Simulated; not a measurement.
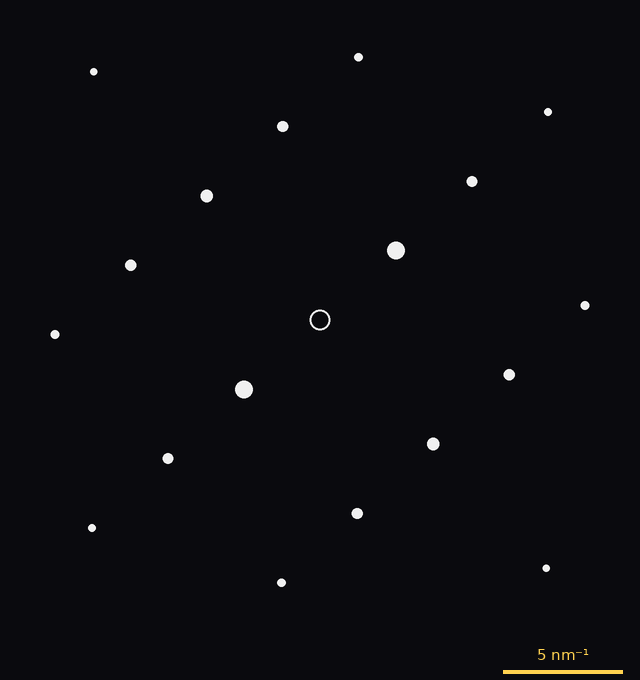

The pattern is a kinematic simulation for 120 kV electrons (no multiple scattering; isotropic B = 1 Å²).

Candidate phases (model or computed cells):
A. Al, space group Fm-3m (No. 225), a = 3.99 Å
B. TiO, space group P4_2/mmc (No. 131), a = 3.146 Å, c = 4.859 Å
C. Co, space group P6_3/mmc (No. 194), a = 2.430 Å, c = 3.916 Å (hexagonal axes)
D. C, space group P6_3/mmc (No. 194), a = 2.466 Å, c = 8.242 Å (hexagonal axes)

Q: Identify the phase and the zone axis.

A: Candidate A (Al), along [211] or an equivalent direction. The spots form a rectangular net whose two shortest vectors correspond to d = 2.30 Å and 1.41 Å, 90.0° apart. They index as -1 1 1 and 0 -2 2; no zone of the other candidates with indices up to 3 has this net.

Time and hardware: 4 timed runs behind this needed 8.2 to 28 s of wall time each, on 2 to 4 threads (processor not recorded). The program was a development build.
